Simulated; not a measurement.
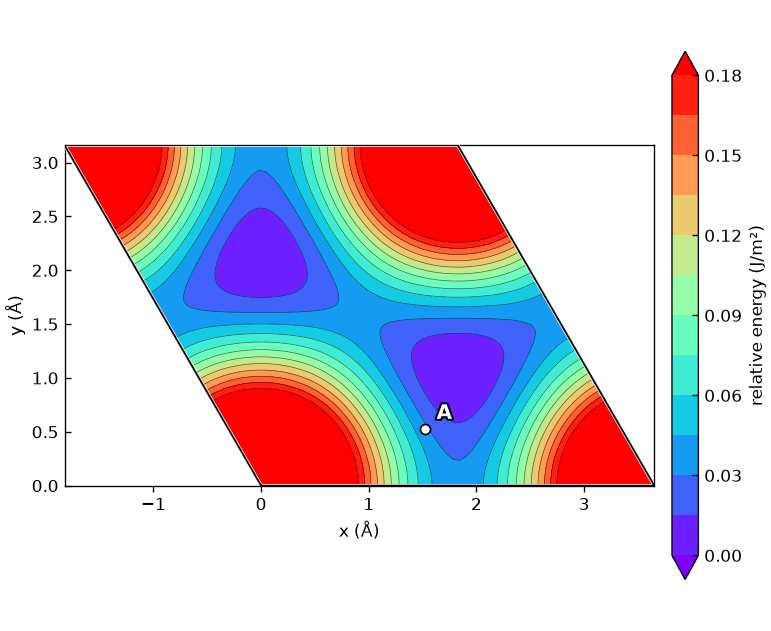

A bilayer of two BeSe sheets of the honeycomb type (4 atoms in the cell). The upper layer of a bilayer is slid over the lower one; relaxed at each slide: nothing; the origin of the map has Be3 above Be1; the distance between the facing planes is held at 3.46 Å. Places are given modulo a cell vector. The map is drawn in real space over the plane of the slide. The scan uses a 6 × 6 grid; 7 points were computed and 29 follow by symmetry. Energies are in J/m², from the lowest grid point. At a held distance the lowest stacking need not be the one that binds best once the distance relaxes. All numbers below come from DFT PBE+D3(BJ), scalar-relativistic, plane waves, PAW. Settings: cutoff 420 eV, k-mesh 9×9×1, gaussian smearing 0.05 eV, no spin polarisation.

In the figure: filled contours, the outline of one cell of the plane, one colour for all values above the top of the scale, the point A. Between grid points the surface is interpolated.

> Which way does the force act at A, and how strong is it?

A, at (3/6, 1/6) of the cell vectors, is not a stationary point. The computed force is 0.084 eV/Å in the plane, pointing up and right in the picture (components 0.073 and 0.042 eV/Å, for the cell of 11.55 Å², or 0.12 J/m² for each Å).

Time and hardware: the run behind this (4 atoms in its input) needed 44 s on one thread of Intel Xeon 6975P-C (Granite Rapids). The command was `dft run input.yaml --threads 1 --pin off --max-ram 3072MiB --backend cpu --events-out ev --progress --plain --runs-dir out`. The host was shared with other jobs. The program was a development build.
